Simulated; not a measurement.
## Two runs on Ni

System: Ni (2 atoms in the cell).
Method of the first run: DFT, revPBE, plane waves (420 eV) with PAW, scalar-relativistic, spin-polarised.

Text and figures count atoms from 1; the logs count them from 0 in places.

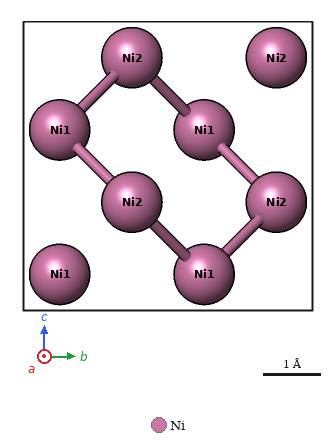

The input geometry (ball-and-stick view of the cell 4 times as large as that of the calculation, set on its symmetry axes, along the a axis; atoms are numbered from 1 in the order of the input). Near neighbours in the crystal (not all of them lie inside the picture): Ni has 4 Ni at 2.20 Å.

### Input file, the first run
```yaml
crystal:
  lattice:
    - [0.0, 2.5381304598, 2.5381304598]
    - [2.5381304598, 0.0, 2.5381304598]
    - [2.5381304598, 2.5381304598, 0.0]
  atoms:
    - { symbol: Ni, position: [0.125, 0.125, 0.125], spin: -0.849 }
    - { symbol: Ni, position: [0.875, 0.875, 0.875], spin: -0.849 }
hamiltonian:
  xc: revpbe
  pseudopotentials:
    kind: paw
    paw:
      Ni: "pseudopotentials/Ni.paw"
basis:
  ecutwfc: 420
  fft_grid_basis: typed
kpoints:
  mp_grid: { grid: [12, 12, 12], shift: [0, 0, 0] }
magnetization:
  spin_polarized: true
scf:
  occupations: { method: fermi_dirac, width: 0.05 }
  lower_state_search: "off"
output:
  stress: true
  write_density: true
  write_potential: true
  elf: true
  volumetric_format: npy
```

Hardware: 2 threads of Intel Xeon @ 2.50GHz (Skylake/Cascade Lake), 192 GiB of memory available, shared host.

### Output, shortened to warnings, some set-up lines, iterations and results (the first run)
```
Basis set: ecut = 420 eV, 609 PW (Γ)
Symmetry: 48 space group operations
k-points: 72 of 1728
Initial density: superposition of atomic densities (chi_scale 0.1, normalization cell)
[...]
SCF iter   1: F=—  HF=-11684.828337 eV  |F-HF|=—  |Δ(HF+E_count)|=         —  Δρ=7.07e-2 (↑7.07e-2 ↓6.09e-2)  dr2=4.02e0  dr2_m=1.96e-2  M=-1.341 μB ∫|m|=1.371 μB  β_m=0.30  …
SCF iter   2: F=—  HF=-11684.392844 eV  |F-HF|=—  |Δ(HF+E_count)|=   4.35e-1  Δρ=1.68e-2 (↑1.58e-2 ↓1.68e-2)  dr2=3.21e-1  dr2_m=2.37e-2  M=-1.493 μB ∫|m|=1.562 μB  β_m=1.00  …
SCF iter   3: F=—  HF=-11684.336764 eV  |F-HF|=—  |Δ(HF+E_count)|=   5.61e-2  Δρ=1.41e-2 (↑1.10e-2 ↓1.41e-2)  dr2=2.75e-1  dr2_m=3.05e-3  M=-1.479 μB ∫|m|=1.619 μB  β_m=1.00  …
SCF iter   4: F=—  HF=-11684.227091 eV  |F-HF|=—  |Δ(HF+E_count)|=   1.10e-1  Δρ=1.63e-2 (↑1.63e-2 ↓5.22e-3)  dr2=7.21e-2  dr2_m=1.17e-2  M=-1.554 μB ∫|m|=1.721 μB  β_m=1.00  …
SCF iter   5: F=—  HF=-11684.245383 eV  |F-HF|=—  |Δ(HF+E_count)|=   1.83e-2  Δρ=9.52e-3 (↑9.52e-3 ↓6.56e-3)  dr2=4.59e-2  dr2_m=7.71e-4  M=-1.568 μB ∫|m|=1.748 μB  β_m=1.00  …
SCF iter   6: F=—  HF=-11684.255579 eV  |F-HF|=—  |Δ(HF+E_count)|=   1.02e-2  Δρ=2.48e-3 (↑2.34e-3 ↓2.48e-3)  dr2=2.90e-3  dr2_m=1.32e-5  M=-1.560 μB ∫|m|=1.751 μB  β_m=0.30  …
SCF iter   7: F=—  HF=-11684.263561 eV  |F-HF|=—  |Δ(HF+E_count)|=   7.98e-3  Δρ=1.93e-3 (↑9.61e-4 ↓1.93e-3)  dr2=9.78e-4  dr2_m=1.66e-4  M=-1.567 μB ∫|m|=1.762 μB  β_m=0.65  …
SCF iter   8: F=—  HF=-11684.273793 eV  |F-HF|=—  |Δ(HF+E_count)|=   1.02e-2  Δρ=3.68e-3 (↑2.98e-3 ↓3.68e-3)  dr2=8.69e-3  dr2_m=4.29e-5  M=-1.570 μB ∫|m|=1.780 μB  β_m=0.55  …
SCF iter   9: F=—  HF=-11684.272336 eV  |F-HF|=—  |Δ(HF+E_count)|=   1.46e-3  Δρ=1.31e-3 (↑1.31e-3 ↓9.03e-4)  dr2=8.33e-5  dr2_m=3.41e-4  M=-1.585 μB ∫|m|=1.798 μB  β_m=0.76  …
SCF iter  10: F=—  HF=-11684.272566 eV  |F-HF|=—  |Δ(HF+E_count)|=   2.30e-4  Δρ=1.23e-3 (↑1.23e-3 ↓2.65e-4)  dr2=3.53e-4  dr2_m=8.03e-5  M=-1.590 μB ∫|m|=1.805 μB  β_m=0.88  …
SCF iter  11: F=—  HF=-11684.272541 eV  |F-HF|=—  |Δ(HF+E_count)|=   2.50e-5  Δρ=8.37e-5 (↑4.87e-5 ↓8.37e-5)  dr2=3.37e-6  dr2_m=1.29e-7  M=-1.590 μB ∫|m|=1.807 μB  β_m=0.81  …
SCF iter  12: F=—  HF=-11684.272542 eV  |F-HF|=—  |Δ(HF+E_count)|=   6.28e-7  Δρ=4.93e-5 (↑4.93e-5 ↓2.04e-5)  dr2=1.05e-6  dr2_m=9.08e-8  M=-1.589 μB ∫|m|=1.806 μB  β_m=0.90  …
SCF iter  13: F=-11684.272542 eV  HF=-11684.272542 eV  |F-HF|=1.72e-8  |Δ(HF+E_count)|=   1.48e-7  Δρ=6.97e-6 (↑6.41e-6 ↓6.97e-6)  dr2=8.12e-8  dr2_m=1.96e-10  M=-1.589 μB …
SCF 1 converged in 13 iterations: F = -11684.272542 eV  dr2 = 8.12e-8
SCF converged after 13 iterations
Magnetization: -1.5891 μB (17.2055 up, 18.7945 down)
Absolute magnetization: 1.8075 μB (∫|ρ↑−ρ↓|, with the PAW one-centre terms)
Spin contamination: 0.0237 ħ² per cell (⟨S²⟩ above its minimum at these occupations)
Per-site moments (μB) at R_I (Å): [(-0.8389650048435833, 0.9067102507261747), (-0.8389650048435834, 0.9067102507261747)]
Free energy (F): -11684.272542 eV
Harris-Foulkes:  -11684.272542 eV  (|F-HF|=1.72e-8)
Internal energy: -11684.243565 eV  (E = F + TS)
E sigma→0 (E₀):  -11684.258054 eV
Entropy (-TS):   -0.028977 eV (-14.488 meV/atom)
Fermi energy:    10.786514 eV
--- Per-component energies (eV) ---
  E_band       = -834.940939
  E_kinetic    = 562.786418
  E_local      = -8868.777127  (includes V_loc(G=0)·N_el)
  E_nonlocal   = 1277.803072
  E_hartree    = 3733.664346
  E_xc         = -166.227714
  E_vxc        = -213.778688  (∫ρ·V_xc dr)
  E_paw        = -3272.537586  (= ΣΔE_a)
  E_vpaw       = -1060.281777  (= ΣTr[D̂ρ^β])
  E_aug_tail   = 0.001294  (compensation charges beyond the density's cutoff)
  E_ewald      = -4950.893305
  E_core_change = -0.062964  (= ΣΔE_core)
  E_smearing   = -0.028977  (= −TS)
  E_closure    = 0.000000  (closes the sum)
  Σ components = -11684.272542   (vs F -11684.272542, Δ=0.00e0)
--- Stress (GPa, compression-positive) ---
        3.755873      -0.000000      -0.000000
       -0.000000       3.755873      -0.000000
        0.000000      -0.000000       3.755873
  P = ⅓ Tr σ = 3.7559 GPa (37.559 kbar)
```

For the second run the input was changed thus:
```diff
-    - [0.0, 2.5381304598, 2.5381304598]
-    - [2.5381304598, 0.0, 2.5381304598]
-    - [2.5381304598, 2.5381304598, 0.0]
+    - [0.0, 2.4655723674, 2.4655723674]
+    - [2.4655723674, 0.0, 2.4655723674]
+    - [2.4655723674, 2.4655723674, 0.0]
```

Predict how the results change.

With the same functional and potentials, the second run lies 73.9 meV per atom higher. The pressure goes from 3.76 to 14.46 GPa. The volume per atom goes from 16.35 to 14.99 Å³. The cell is scaled evenly with the atoms at fixed fractional positions, so −ΔP/Δ ln V estimates the bulk modulus midway between the two volumes: about 120 GPa. The number of SCF iterations is the same. The plane waves at Γ go from 609 to 561.

### Output, shortened to warnings, some set-up lines, iterations and results (the second run)
```
Basis set: ecut = 420 eV, 561 PW (Γ)
Symmetry: 48 space group operations
k-points: 72 of 1728
Initial density: superposition of atomic densities (chi_scale 0.1, normalization cell)
[...]
SCF iter   1: F=—  HF=-11684.587497 eV  |F-HF|=—  |Δ(HF+E_count)|=         —  Δρ=6.40e-2 (↑6.40e-2 ↓5.87e-2)  dr2=3.24e0  dr2_m=1.36e-2  M=-1.376 μB ∫|m|=1.401 μB  β_m=0.30  …
SCF iter   2: F=—  HF=-11684.238525 eV  |F-HF|=—  |Δ(HF+E_count)|=   3.49e-1  Δρ=1.83e-2 (↑1.59e-2 ↓1.83e-2)  dr2=3.57e-1  dr2_m=1.84e-2  M=-1.477 μB ∫|m|=1.542 μB  β_m=1.00  …
SCF iter   3: F=—  HF=-11684.186998 eV  |F-HF|=—  |Δ(HF+E_count)|=   5.15e-2  Δρ=1.44e-2 (↑1.10e-2 ↓1.44e-2)  dr2=2.50e-1  dr2_m=3.95e-3  M=-1.471 μB ∫|m|=1.603 μB  β_m=1.00  …
SCF iter   4: F=—  HF=-11684.079098 eV  |F-HF|=—  |Δ(HF+E_count)|=   1.08e-1  Δρ=1.51e-2 (↑1.51e-2 ↓5.30e-3)  dr2=5.66e-2  dr2_m=8.66e-3  M=-1.535 μB ∫|m|=1.689 μB  β_m=1.00  …
SCF iter   5: F=—  HF=-11684.098852 eV  |F-HF|=—  |Δ(HF+E_count)|=   1.98e-2  Δρ=8.74e-3 (↑8.74e-3 ↓5.99e-3)  dr2=3.36e-2  dr2_m=6.25e-4  M=-1.548 μB ∫|m|=1.713 μB  β_m=1.00  …
SCF iter   6: F=—  HF=-11684.111640 eV  |F-HF|=—  |Δ(HF+E_count)|=   1.28e-2  Δρ=1.86e-3 (↑1.35e-3 ↓1.86e-3)  dr2=8.88e-4  dr2_m=5.48e-5  M=-1.546 μB ∫|m|=1.720 μB  β_m=0.30  …
SCF iter   7: F=—  HF=-11684.117633 eV  |F-HF|=—  |Δ(HF+E_count)|=   5.99e-3  Δρ=1.65e-3 (↑9.65e-4 ↓1.65e-3)  dr2=4.28e-4  dr2_m=2.25e-4  M=-1.553 μB ∫|m|=1.729 μB  β_m=0.65  …
SCF iter   8: F=—  HF=-11684.125344 eV  |F-HF|=—  |Δ(HF+E_count)|=   7.71e-3  Δρ=2.86e-3 (↑1.82e-3 ↓2.86e-3)  dr2=3.98e-3  dr2_m=7.55e-5  M=-1.560 μB ∫|m|=1.750 μB  β_m=0.59  …
SCF iter   9: F=—  HF=-11684.124692 eV  |F-HF|=—  |Δ(HF+E_count)|=   6.52e-4  Δρ=1.25e-3 (↑1.25e-3 ↓7.43e-4)  dr2=5.86e-5  dr2_m=2.57e-4  M=-1.571 μB ∫|m|=1.762 μB  β_m=0.74  …
SCF iter  10: F=—  HF=-11684.124779 eV  |F-HF|=—  |Δ(HF+E_count)|=   8.68e-5  Δρ=1.04e-3 (↑1.04e-3 ↓2.03e-4)  dr2=2.06e-4  dr2_m=5.65e-5  M=-1.575 μB ∫|m|=1.768 μB  β_m=0.87  …
SCF iter  11: F=—  HF=-11684.124769 eV  |F-HF|=—  |Δ(HF+E_count)|=   9.52e-6  Δρ=1.36e-4 (↑1.36e-4 ↓9.42e-5)  dr2=8.90e-6  dr2_m=1.27e-7  M=-1.575 μB ∫|m|=1.769 μB  β_m=0.81  …
SCF iter  12: F=—  HF=-11684.124768 eV  |F-HF|=—  |Δ(HF+E_count)|=   1.57e-6  Δρ=3.13e-5 (↑3.13e-5 ↓1.19e-5)  dr2=3.28e-7  dr2_m=4.04e-8  M=-1.575 μB ∫|m|=1.769 μB  β_m=0.90  …
SCF iter  13: F=-11684.124768 eV  HF=-11684.124768 eV  |F-HF|=2.35e-9  |Δ(HF+E_count)|=   7.62e-8  Δρ=5.59e-6 (↑5.59e-6 ↓4.40e-6)  dr2=3.59e-8  dr2_m=3.35e-10  M=-1.575 μB …
SCF 1 converged in 13 iterations: F = -11684.124768 eV  dr2 = 3.59e-8
SCF converged after 13 iterations
Magnetization: -1.5746 μB (17.2127 up, 18.7873 down)
Absolute magnetization: 1.7702 μB (∫|ρ↑−ρ↓|, with the PAW one-centre terms)
Spin contamination: 0.0200 ħ² per cell (⟨S²⟩ above its minimum at these occupations)
Per-site moments (μB) at R_I (Å): [(-0.8252762801092088, 0.8807899258279027), (-0.8252762801092092, 0.8807899258279027)]
Free energy (F): -11684.124768 eV
Harris-Foulkes:  -11684.124768 eV  (|F-HF|=2.35e-9)
Internal energy: -11684.099159 eV  (E = F + TS)
E sigma→0 (E₀):  -11684.111964 eV
Entropy (-TS):   -0.025608 eV (-12.804 meV/atom)
Fermi energy:    12.202291 eV
--- Per-component energies (eV) ---
  E_band       = -790.442446
  E_kinetic    = 565.257214
  E_local      = -8622.646338  (includes V_loc(G=0)·N_el)
  E_nonlocal   = 1277.085944
  E_hartree    = 3632.002949
  E_xc         = -167.471307
  E_vxc        = -215.507283  (∫ρ·V_xc dr)
  E_paw        = -3271.675171  (= ΣΔE_a)
  E_vpaw       = -1058.622550  (= ΣTr[D̂ρ^β])
  E_aug_tail   = 0.001174  (compensation charges beyond the density's cutoff)
  E_ewald      = -5096.590660
  E_core_change = -0.062964  (= ΣΔE_core)
  E_smearing   = -0.025608  (= −TS)
  E_closure    = -0.000000  (closes the sum)
  Σ components = -11684.124768   (vs F -11684.124768, Δ=0.00e0)
--- Stress (GPa, compression-positive) ---
       14.463281       0.000000       0.000000
        0.000000      14.463281       0.000000
       -0.000000      -0.000000      14.463281
  P = ⅓ Tr σ = 14.4633 GPa (144.633 kbar)
```

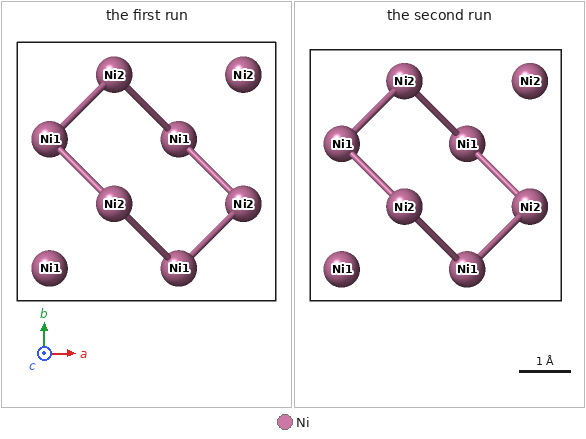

The two input geometries at one scale (ball-and-stick view of the cell 4 times as large as that of the calculation, set on its symmetry axes, along the c axis). The atoms keep their places relative to the cell (all moves are under 0.005 Å). Cell: a = b = c 5.076 → 4.931 Å (−2.9 %). Volume −8.3 %. Among the contacts that change: Ni1–Ni2 2.198 → 2.135 Å.

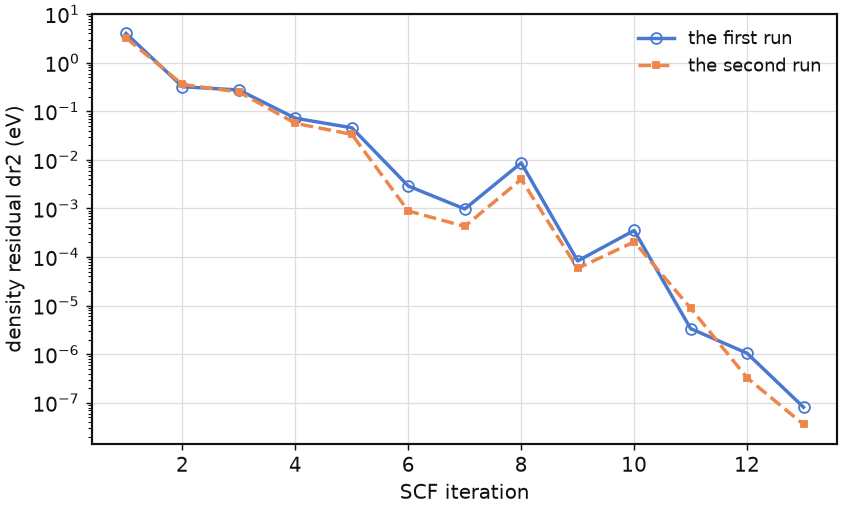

Convergence of the two runs: density residual dr2 against the SCF iteration. The first run takes 13 iterations in all, and the second run takes 13.

### The two runs side by side

| quantity | the first run | the second run |
| --- | --- | --- |
| outcome | converged | converged |
| free energy per atom (eV) | −5842.1363 | −5842.0624 |
| energy per atom, smearing taken to zero (eV) | −5842.1290 | −5842.0560 |
| net moment of the cell (μB) | −1.59 | −1.57 |
| absolute moment of the cell (μB) | 1.81 | 1.77 |
| pressure (GPa) | 3.76 | 14.46 |
| volume per atom (Å³) | 16.35 | 14.99 |
| SCF iterations | 13 | 13 |
| irreducible k-points | 72 | 72 |
| plane waves at Γ | 609 | 561 |
| wall time (shared host) | 5.7 s | 6.7 s |

For the second run: The cell is under a pressure of 14.5 GPa at this level, so it is not at its volume of zero pressure.
